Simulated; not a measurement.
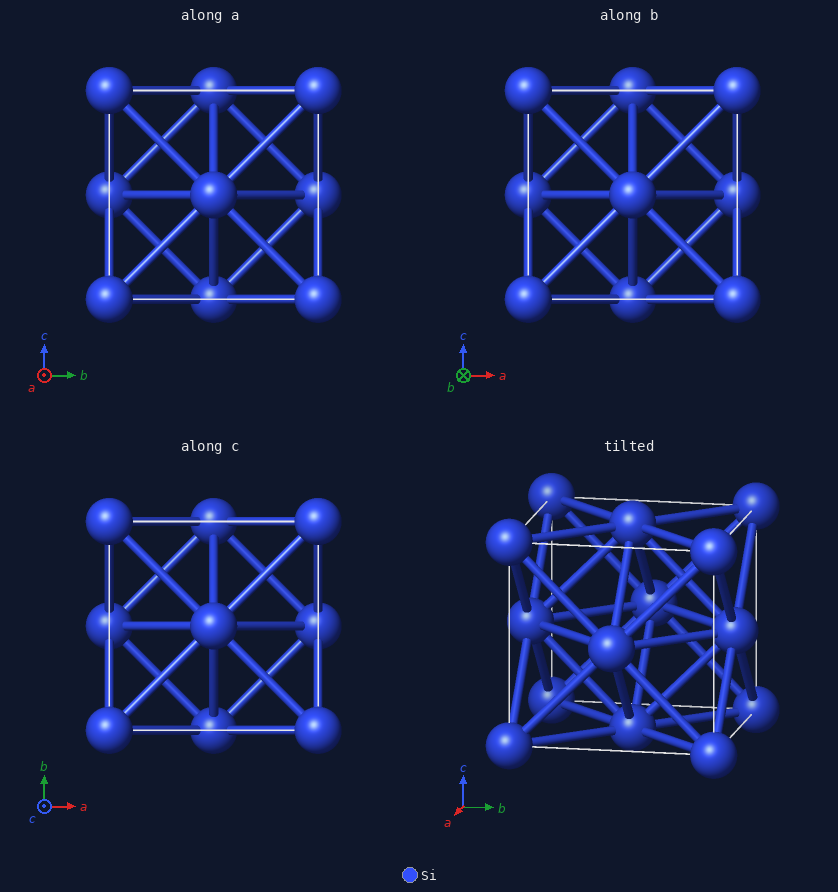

Drawn in the ball-and-stick manner and seen along the a axis, along the b axis, along the c axis and slightly off an axis. The lines enclose the conventional unit cell; boundary atoms appear with their images.

Lattice parameters: a = 3.8291 Å, b = 3.8291 Å, c = 3.8291 Å, α = 90.000°, β = 90.000°, γ = 90.000°.

> Set out the cell and atoms as a CIF with its space group and independent sites.

```cif
data_structure
_symmetry_space_group_name_H-M 'F m -3 m'
_symmetry_Int_Tables_number 225
_cell_length_a 3.8291
_cell_length_b 3.8291
_cell_length_c 3.8291
_cell_angle_alpha 90.000
_cell_angle_beta 90.000
_cell_angle_gamma 90.000
_cell_volume 56.14
loop_
_atom_site_label
_atom_site_type_symbol
_atom_site_symmetry_multiplicity
_atom_site_Wyckoff_symbol
_atom_site_fract_x
_atom_site_fract_y
_atom_site_fract_z
_atom_site_occupancy
Si1 Si 4 a 0.0000 0.0000 0.0000 1
```

The model was built from a structure type filled with this element by a generator (whether the element takes this form wasn't checked). Earlier steps of the study may have refined or changed the cell and positions. It was run through an electronic-structure code as a DFT input.

At this level of theory the cell isn't at rest (compressed, at 4 GPa), so its distances can differ from those at equilibrium, the more so the softer the solid.

The RPBE equation of state behind this took 0.55 s of wall time on 2 threads (processor not recorded). The program was a development build.
